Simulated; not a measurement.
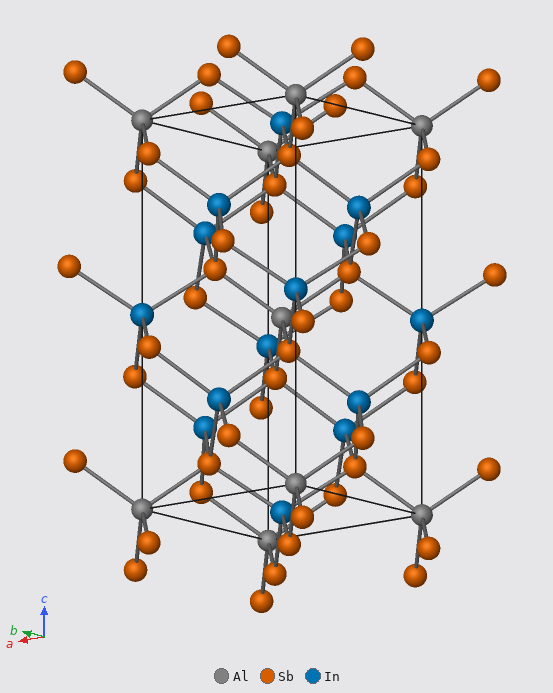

The crystal in a ball-and-stick representation, seen from a general direction. Thin lines show the conventional unit cell, with boundary atoms drawn in all their periodic places. Bonded atoms from the next cells complete the picture.

AlIn3Sb4, space group I-42m (No. 121), a = 6.46 Å, b = 6.46 Å, c = 12.90 Å, α = 90.00°, β = 90.00°, γ = 90.00°.

The calculation used difference of finished runs, DFT, HSE06, plane waves, PAW, with 420 eV cutoff.

Is the electronic structure metallic or gapped?

Answer. A semiconductor at this level, with a gap of 0.73 eV.

The cell started as a structure type filled with these elements by a generator (whether the compound takes this form wasn't checked). Earlier steps of the study may have refined or changed the cell and positions. An electronic-structure calculation with the program was run on it.
